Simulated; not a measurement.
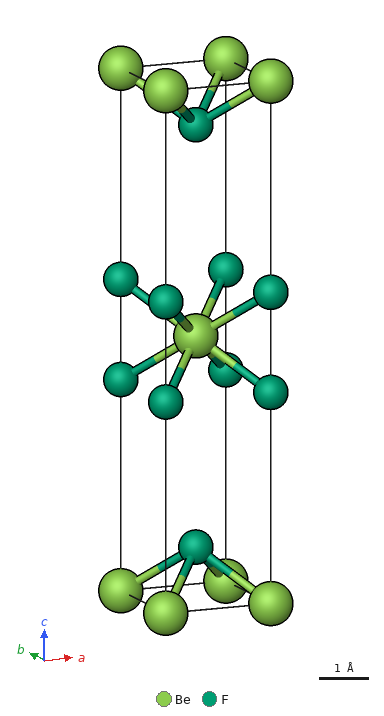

A ball-and-stick rendering, viewed slightly off an axis. Atoms at the boundary of the conventional unit cell (the box) are drawn once for each face, edge or corner they touch. Cell: a = 2.35 Å, b = 2.35 Å, c = 11.02 Å, α = 90.00°, β = 90.00°, γ = 90.00°.

Provenance: a structure type filled with these elements by a generator (whether the compound takes this form wasn't checked). Earlier steps of the study may have refined or changed the cell and positions. It was the input of a calculation with the program.

In words:

Chemical formula BeF2. The space group is I4/mmm (No. 139); the lattice is body-centred tetragonal. Cell content: 2 Be, 4 F, that is 2 formula units. Counting atoms within bonding range gives coordination numbers of Be 8 and F 4.

Run with an electronic-structure code, DFT PBE, scalar-relativistic, plane waves, PAW and these settings: wavefunction cutoff 420 eV, k-points about 0.27 Å⁻¹ apart, Gaussian smearing of 0.02 eV, no spin polarisation.

What does the calculation say: metal or gapped?

An insulator at this level, with a gap of 6.08 eV, indirect.

What are the atomic charges by Bader's partition?

Be +1.78 e; F -0.89 e.

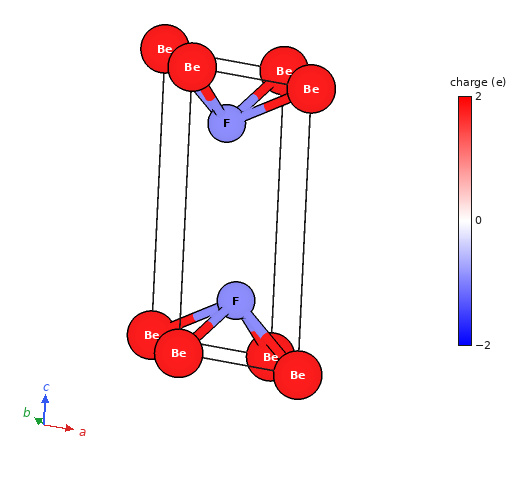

The atoms coloured by those charges. The run's cell of 3 atoms is drawn in a reduced setting, so axes and origin can differ from the first picture.

Is this the optimised geometry for these settings?

Yes. All forces vanish to within 0.01 eV/Å. The pressure is 0.0 GPa, close to zero.

The PBE single point behind this (3 atoms in its input) took 40 s on one thread of Arm Neoverse V1, with a peak memory of 0.43 GiB. The command was `dft run input.yaml --threads 1 --pin off --max-ram 2048MiB --backend cpu --events-out ev --progress --plain --runs-dir out`. The host was shared, so the time is rough. The program was a development build.
